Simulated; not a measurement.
## Run report: Si, geometry relaxation

The run: geometry relaxation of Si (P6/mmm, 1 atom in the cell). Method and program: DFT, PBE, PAW with the program's default frozen-core files, scalar-relativistic, no spin polarisation.

Its volume is 0.80 times that of the source entry. It belongs to a series of runs on one base structure; here: shape and atoms relaxed at 0.8 of the volume.

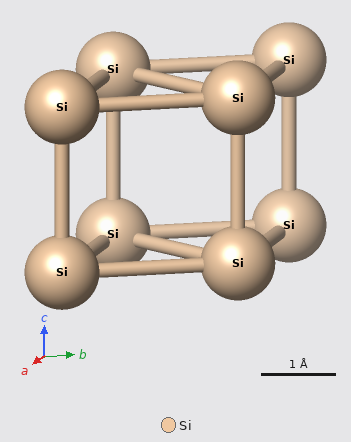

*The structure as given in the input (ball-and-stick view of the cell of the calculation, seen slightly off an axis).*

Near neighbours in the crystal (not all of them lie inside the picture): Si has 8 Si at 2.30 to 2.46 Å.

### Input file
```yaml
crystal:
  lattice:
    - [2.4589571101, 0.0, 0.0]
    - [-1.229478555, 2.1295193242, 0.0]
    - [0.0, 0.0, 2.3021877842]
  atoms:
    - { symbol: Si, position: [0.0, 0.0, 0.0] }
kpoints:
  mp_grid: { grid: [16, 16, 15] }
scf:
  occupations: { method: fermi_dirac, width: 0.08 }
hamiltonian:
  xc: pbe
  pseudopotentials: { kind: paw }
output:
  forces: true
  stress: true
relax:
  f_tol: 0.005
  max_steps: 30
  cell: { stress_tol: 0.11, fix: [volume] }
```

Command:
```bash
dft run input.yaml --threads 1 --pin off --max-ram 2048MiB --backend cpu --events-out ev --progress --plain --runs-dir out
```

### The program's output
```
Engine: dft, x86_64-unknown-linux-gnu
Pseudopotentials: kind: paw
Pseudopotential: Si, paw, valence charge 4, recommended cutoff 420 eV (normal), Si.paw
Functional definition: PBE
  parameter kappa = 0.804
  parameter beta = 0.06672455060314922
  exchange = pbe_x(kappa = kappa, mu = beta*pi^2/3)
  correlation = pbe_c(beta = beta)
Crystal: 1 atoms, lattice volume = 12.055 Å³
Basis set: ecut = 420 eV, 229 PW (Γ), exchange–correlation on 36×36×32 points (8 copies of the dense FFT grid, shifted against one another)
Bands: 6, of which v1, the nominal top of the filled ones, is band 2 counted from 1 (1 counted from 0)
Symmetry: 24 space group operations
Space group: P6/mmm (ITA 191), of the structure as read, at distance tolerance 2.3e-5 Å
k-points: 240 of 3840
Non-local potential: Si, projectors of the file, l = 0: 2, l = 1: 2, l = 2: 2
PAW form: soft (Blöchl's): semilocal exchange-correlation on the pseudo side does not see the compensation charge
PAW one-centre angular grid: Si, 110 points (default); XC on 64 Gauss nodes
Initial density: superposition of atomic densities (neutral atoms: chi_scale 0, normalization atom), corrected by the library's trained network
Initial wavefunctions: pseudopotential atomic-orbital guess
Functional: x = pbe(κ = 0.804, μ = 0.2195149727645171), c = pbe(β = 0.06672455060314922)
SCF iter   1: F=—  HF=-635.198850 eV  |F-HF|=—  |Δ(HF+E_count)|=         —  Δρ=4.15e-3  dr2=1.58e-3  ethr=1.77e-3  ⟨swp⟩=5.4  Hψ=13602  notcnv=0
preconditioner: auto → none  [metal: Δε(μ)=0.070 eV  Ē_g=15.704 eV  σ=0.080 eV  W_gap=0.22  n_scr=0 (ndim 8)  ℏωp=21.4 eV  f_vac=0.000  D(μ)=0.35/eV (n_scr^D=0)]
SCF iter   2: F=—  HF=-635.198516 eV  |F-HF|=—  |Δ(HF+E_count)|=   3.34e-4  Δρ=1.61e-3  dr2=2.00e-4  ethr=3.95e-5  ⟨swp⟩=1.0  Hψ=3362  notcnv=0
SCF iter   3: F=—  HF=-635.198502 eV  |F-HF|=—  |Δ(HF+E_count)|=   1.38e-5  Δρ=2.04e-4  dr2=2.00e-6  ethr=5.00e-6  ⟨swp⟩=1.5  Hψ=1678  notcnv=0
SCF iter   4: F=—  HF=-635.198495 eV  |F-HF|=—  |Δ(HF+E_count)|=   6.75e-6  Δρ=1.43e-5  dr2=2.16e-8  ethr=5.00e-8  ⟨swp⟩=2.0  Hψ=1889  notcnv=0
iter 5 did not close the SCF: its close was put off for the readings that it lacked (scf_convergence_deferred on its scf_iter line)
SCF iter   5: F=-635.198495 eV  HF=-635.198495 eV  |F-HF|=2.85e-11  |Δ(HF+E_count)|=   7.19e-9  Δρ=1.40e-6  dr2=1.30e-10  ethr=5.40e-10  ⟨swp⟩=2.0  Hψ=1897  notcnv=0
SCF iter   6: F=-635.198495 eV  HF=-635.198495 eV  |F-HF|=2.27e-13  |Δ(HF+E_count)|=  4.45e-11  Δρ=1.05e-7  dr2=6.86e-13  ethr=3.25e-12  ⟨swp⟩=1.0  Hψ=4025  notcnv=0
SCF 1 converged in 6 iterations: F = -635.198495 eV  dr2 = 6.86e-13
  greatest PAW one-centre occupation: 0.661 electrons in one spin orbital (limit 2), on the Si atom at site 0 (counted from 0), in its partial waves of l = 0
relax step   1: F+E_penalty+E_count = -635.19849503 eV  Δ(F+E_penalty+E_count) = +0.000e0 eV  max|allowed force component| = 0.000e0 eV/Å  Δτ_max = 0.0000 Å  P = +40.079 GPa  Ω = 12.055 Å³  fix = [volume]  reactions: volume +40.079 GPa  (6 SCF iters, dr2 threshold 1.00e-7 eV, accepted)
Initial density: handed on by an earlier stage of this run
Initial wavefunctions: those handed on with the density
iter 1 solved again at ethr=3.78e-6 eV; its pass at ethr=3.10e-3 eV (dr2=1.51e-4 eV) is discarded
SCF iter   1: F=—  HF=-635.199964 eV  |F-HF|=—  |Δ(HF+E_count)|=         —  Δρ=1.10e-3  dr2=1.52e-4  ethr=3.78e-6  ⟨swp⟩=1.1  Hψ=13805  notcnv=0
preconditioner: auto → none  [metal: Δε(μ)=0.019 eV  Ē_g=15.703 eV  σ=0.080 eV  W_gap=0.06  n_scr=0 (ndim 8)  ℏωp=21.4 eV  f_vac=0.000  D(μ)=0.36/eV (n_scr^D=0)]
SCF iter   2: F=—  HF=-635.199906 eV  |F-HF|=—  |Δ(HF+E_count)|=   5.80e-5  Δρ=3.50e-4  dr2=1.49e-5  ethr=3.78e-6  ⟨swp⟩=1.0  Hψ=1440  notcnv=0
SCF iter   3: F=—  HF=-635.199897 eV  |F-HF|=—  |Δ(HF+E_count)|=   9.30e-6  Δρ=1.58e-5  dr2=1.86e-8  ethr=2.50e-9  ⟨swp⟩=3.1  Hψ=5012  notcnv=0
SCF iter   4: F=-635.199897 eV  HF=-635.199897 eV  |F-HF|=9.16e-10  |Δ(HF+E_count)|=   6.83e-9  Δρ=4.65e-6  dr2=2.05e-9  ethr=4.66e-10  ⟨swp⟩=1.9  Hψ=4453  notcnv=0
SCF 2 converged in 4 iterations: F = -635.199897 eV  dr2 = 2.05e-9
relax step   2: F+E_penalty+E_count = -635.19989697 eV  Δ(F+E_penalty+E_count) = -1.402e-3 eV  max|allowed force component| = 0.000e0 eV/Å  Δτ_max = 0.0000 Å  P = +39.936 GPa  Ω = 12.055 Å³  energy of the carried Pulay correction = -3.425e-6 eV  fix = [volume]  reactions: volume +39.936 GPa  (4 SCF iters, dr2 threshold 1.00e-7 eV, accepted)
iter 1 solved again at ethr=2.15e-6 eV; its pass at ethr=3.10e-3 eV (dr2=8.60e-5 eV) is discarded
SCF iter   1: F=—  HF=-635.200258 eV  |F-HF|=—  |Δ(HF+E_count)|=         —  Δρ=8.28e-4  dr2=8.68e-5  ethr=2.15e-6  ⟨swp⟩=1.0  Hψ=13641  notcnv=0
preconditioner: auto → none  [metal: Δε(μ)=0.002 eV  Ē_g=15.700 eV  σ=0.080 eV  W_gap=0.00  n_scr=0 (ndim 8)  ℏωp=21.4 eV  f_vac=0.000  D(μ)=0.37/eV (n_scr^D=0)]
SCF iter   2: F=—  HF=-635.200224 eV  |F-HF|=—  |Δ(HF+E_count)|=   3.35e-5  Δρ=2.61e-4  dr2=8.28e-6  ethr=2.15e-6  ⟨swp⟩=1.0  Hψ=1440  notcnv=0
SCF iter   3: F=-635.200221 eV  HF=-635.200221 eV  |F-HF|=2.56e-9  |Δ(HF+E_count)|=   3.24e-6  Δρ=1.08e-5  dr2=6.20e-9  ethr=2.50e-9  ⟨swp⟩=3.1  Hψ=4997  notcnv=0
SCF 3 converged in 3 iterations: F = -635.200221 eV  dr2 = 6.20e-9
relax step   3: F+E_penalty+E_count = -635.20022112 eV  Δ(F+E_penalty+E_count) = -3.241e-4 eV  max|allowed force component| = 0.000e0 eV/Å  Δτ_max = 0.0000 Å  P = +39.853 GPa  Ω = 12.055 Å³  energy of the carried Pulay correction = -5.982e-6 eV  fix = [volume]  reactions: volume +39.853 GPa  (3 SCF iters, dr2 threshold 1.00e-7 eV, accepted)
Initial wavefunctions: pseudopotential atomic-orbital guess (no wavefunctions were taken with the density)
iter 1 solved again at ethr=2.74e-8 eV; its pass at ethr=3.10e-3 eV (dr2=1.10e-6 eV) is discarded
SCF iter   1: F=—  HF=-635.200232 eV  |F-HF|=—  |Δ(HF+E_count)|=         —  Δρ=1.53e-5  dr2=6.77e-9  ethr=2.74e-8  ⟨swp⟩=3.2  Hψ=18024  notcnv=0
preconditioner: auto → none  [metal: Δε(μ)=0.002 eV  Ē_g=15.700 eV  σ=0.080 eV  W_gap=0.01  n_scr=0 (ndim 8)  ℏωp=21.4 eV  f_vac=0.000  D(μ)=0.37/eV (n_scr^D=0)]
SCF iter   2: F=—  HF=-635.200232 eV  |F-HF|=—  |Δ(HF+E_count)|=   6.81e-7  Δρ=7.45e-6  dr2=2.41e-9  ethr=1.69e-10  ⟨swp⟩=2.0  Hψ=1941  notcnv=0
SCF iter   3: F=—  HF=-635.200232 eV  |F-HF|=—  |Δ(HF+E_count)|=   1.32e-9  Δρ=2.00e-6  dr2=2.99e-10  ethr=6.03e-11  ⟨swp⟩=2.0  Hψ=1903  notcnv=0
SCF iter   4: F=—  HF=-635.200232 eV  |F-HF|=—  |Δ(HF+E_count)|=  1.44e-11  Δρ=8.46e-7  dr2=6.36e-11  ethr=7.48e-12  ⟨swp⟩=1.0  Hψ=1440  notcnv=0
SCF iter   5: F=-635.200232 eV  HF=-635.200232 eV  |F-HF|=3.41e-13  |Δ(HF+E_count)|=  1.42e-11  Δρ=1.76e-7  dr2=2.04e-12  ethr=1.21e-12  ⟨swp⟩=3.9  Hψ=3551  notcnv=0
SCF 4 converged in 5 iterations: F = -635.200232 eV  dr2 = 2.04e-12
relax step   4: F+E_penalty+E_count = -635.20023176 eV  Δ(F+E_penalty+E_count) = -1.064e-5 eV  max|allowed force component| = 0.000e0 eV/Å  Δτ_max = 0.0000 Å  P = +39.854 GPa  Ω = 12.055 Å³  fix = [volume]  reactions: volume +39.854 GPa  stress off target by 8.52e-2 GPa on what of the cell is left free  SCF on the basis re-selected at this cell (its energy is not comparable with the rows above)  (5 SCF iters)
```

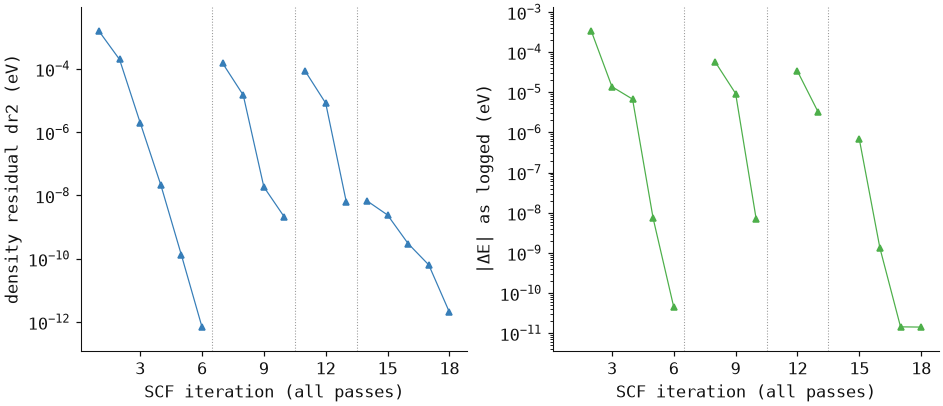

*Convergence of the self-consistent field: density residual dr2 and size of the energy change against the SCF iteration. The dotted lines part the SCF passes of the relaxation: geometry steps, rejected trials and re-solves on a re-selected basis.*

The passes take 6, 4, 3 and 5 iterations.

```
basis re-selected at this cell: Δ(F+E_penalty+E_count) = -1.064e-5 eV, ΔP = +0.001 GPa vs the last step (what re-selecting the basis moved, of the pressure what is left beyond the Pulay correction that the steps carried, after the strain that the cell walked since its last selection, with what the two solves' SCF thresholds leave and, on support functions, any second-order correction that the steps lacked; it is no measure of the basis error at this ecutwfc). This SCF's stress stands 8.52e-2 GPa from its target on what of the cell is left free (relax.cell.stress_tol is 1.10e-1 GPa) and its largest allowed force component is 0.00e0 eV/Å (relax.f_tol is 5.00e-3 eV/Å): within both
SCF converged after 5 iterations
Free energy (F): -635.200232 eV
Harris-Foulkes:  -635.200232 eV  (|F-HF|=3.41e-13)
Internal energy: -635.192786 eV  (E = F + TS)
E sigma→0 (E₀):  -635.196509 eV
Entropy (-TS):   -0.007446 eV (-7.446 meV/atom)
Fermi energy:    13.121979 eV
--- Per-component energies (eV) ---
  E_band       = 27.102326
  E_kinetic    = 46.251913
  E_local      = 5.706160  (includes V_loc(G=0)·N_el)
  E_nonlocal   = 26.630951
  E_hartree    = 0.702246
  E_xc         = -57.936356
  E_vxc        = -50.391284  (∫ρ·V_xc dr)
  E_paw        = -512.843429  (= ΣΔE_a)
  E_vpaw       = -2.499915  (= ΣTr[D̂ρ^β])
  E_aug_tail   = 0.000007  (compensation charges beyond the density's cutoff)
  E_ewald      = -143.704279
  E_smearing   = -0.007446  (= −TS)
  E_closure    = 0.000000  (closes the sum)
  Σ components = -635.200232   (vs F -635.200232, Δ=0.00e0)
--- Forces (eV/Å), atoms counted from 1 ---
  atom   1  Si    -0.00000000    -0.00000000     0.00000000
  max |Σ_I F_I| component: 2.57e-34 eV/Å
--- Stress (GPa, compression-positive) ---
       39.811325       0.000000       0.000000
        0.000000      39.811325      -0.000000
        0.000000      -0.000000      39.939178
  P = ⅓ Tr σ = 39.8539 GPa (398.539 kbar)
--- Relaxed structure (3 steps of the walk, 3 accepted, 1 SCFs on fresh bases) ---
  F+E_penalty+E_count = -635.20023176 eV   max|allowed force component| = 0.000e0 eV/Å   (the final SCF, on the basis selected at the relaxed cell)
  cell:  # Å, volume = 12.0552 Å³
    - [2.449882270573125, -2.876098241381897e-11, 8.468065357813969e-33]
    - [-1.2249411352616548, 2.1216602826118085, -7.572889137041549e-33]
    - [7.928188963613114e-33, -3.60958196717345e-33, 2.3192748736383075]
  atoms:
    - { symbol: Si, position: [0.0, 0.0, 0.0] }
```

### Trajectory as extended XYZ (Å, eV, eV/Å), 4 frames, from step=1 to step=4
```
1
Lattice="2.4590 0.0000 0.0000 -1.2295 2.1295 0.0000 0.0000 0.0000 2.3022" Properties=species:S:1:pos:R:3:forces:R:3 step=1 energy=-635.19849 pressure_GPa=40.08
Si    0.0000    0.0000    0.0000    0.0000   0.0000   0.0000
1
Lattice="2.4537 0.0000 0.0000 -1.2269 2.1250 0.0000 0.0000 0.0000 2.3120" Properties=species:S:1:pos:R:3:forces:R:3 step=2 energy=-635.19990 pressure_GPa=39.94
Si    0.0000    0.0000    0.0000    0.0000   0.0000   0.0000
1
Lattice="2.4499 0.0000 0.0000 -1.2249 2.1217 0.0000 0.0000 0.0000 2.3193" Properties=species:S:1:pos:R:3:forces:R:3 step=3 energy=-635.20022 pressure_GPa=39.85
Si    0.0000    0.0000    0.0000    0.0000   0.0000   0.0000
1
Lattice="2.4499 0.0000 0.0000 -1.2249 2.1217 0.0000 0.0000 0.0000 2.3193" Properties=species:S:1:pos:R:3:forces:R:3 step=4 energy=-635.20023 pressure_GPa=39.85
Si    0.0000    0.0000    0.0000    0.0000   0.0000   0.0000
```

### Summary

- outcome: converged
- space group (tolerance 0.01 Å): P6/mmm (191)
- electrons treated: 4
- free energy: −635.2002 eV
- Fermi energy: 13.122 eV
- pressure: 39.85 GPa
- final volume: 12.06 Å³
- largest force (length of the vector) at the end: under 0.001 eV/Å
- final cell: a = 2.450 Å, b = 2.450 Å, c = 2.319 Å, α = 90.00°, β = 90.00°, γ = 120.00°
- hardware: 1 thread of Intel Xeon (Granite Rapids), 32 GiB of memory available, shared host
- wall time: 2.1 s
- peak memory: 0.33 GiB

The cell is under a pressure of 40 GPa at this level, so it is not at its volume of zero pressure.
